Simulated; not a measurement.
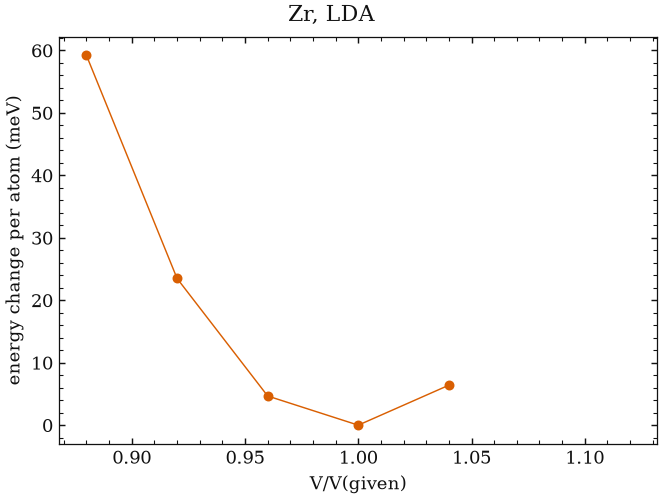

The picture above shows the energy change per atom against V/V(given) for Zr, space group Fd-3m (No. 227).

Structure:
```yaml
crystal:
  lattice:
    - [0.00000, 3.02706, 3.02706]
    - [3.02706, 0.00000, 3.02706]
    - [3.02706, 3.02706, 0.00000]
  atoms:
    - { symbol: Zr, position: [0.12500, 0.12500, 0.12500] }
    - { symbol: Zr, position: [0.87500, 0.87500, 0.87500] }
```

Method: plane-wave DFT, scalar-relativistic PAW made under PBE with cores redone for the functional, no dispersion; the given relaxed cell is scaled uniformly, energy at zero smearing counts from the unscaled cell, pressure at the given Fermi-Dirac smearing is positive in compression. Level: LDA, no spin polarisation.

- wave cutoff: 420 eV
- smearing width: 0.1 eV
- k mesh: 10×10×10

V(given) is 27.74 Å³/atom.

The points at V/V(given) 1.08 and 1.12 are left out of the plot. What values does the calculation give there?

```
V/V(given)  energy change per atom (meV)
      1.08                         22.24
      1.12                         46.87
```

Cost: 7 timed runs behind this (inputs of 2 atoms) took 0.94 to 1.7 s of wall time each (median 1 s), on 2 threads (processor not recorded). The program was a development build.
